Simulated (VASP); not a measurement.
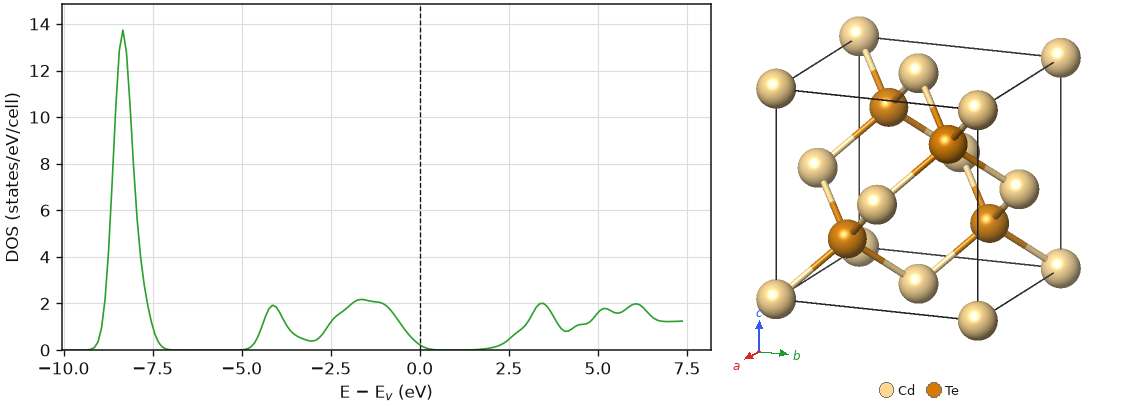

Density of states, beside the structure. Energies are counted from the top of the valence band. The DOS curve is built from the levels of the k mesh with Gaussians 0.55 eV wide, which also blur the band edges; ripples of that width can come from the mesh.

Calculation on zincblende CdTe, space group F-43m, 2 atoms in the primitive cell; cubic a = 6.496 Å.

Method: r2SCAN, VASP PAW PBE potentials, release 64 (Cd, Te), no spin polarisation, no spin-orbit coupling, 10×10×10 k mesh, 520 eV cutoff, Gaussian smearing of 0.03 eV (VASP 6.6.1).

Metal or insulator, going by the density of states?

There is a gap; over the k points computed it is 1.25 eV (direct to within 0.02 eV).

Where is the tallest peak of the filled states in the window?

Within the window shown, the tallest peak of the filled states lies 8.3 eV under the valence-band top, at about 14 states per eV and cell.

The PAW data sets were made with another functional. Spin-orbit coupling is left out, which matters for Te. LDA, GGA and most meta-GGA functionals understate gaps.

The r2SCAN band structure behind this (2 atoms in its input) needed 3.6 min (wall time) on one MPI rank of Intel Xeon 6975P-C (Granite Rapids). The command was `mpirun -np 1 vasp_std > vasp.out`. The host was shared with other jobs, which can slow a run.
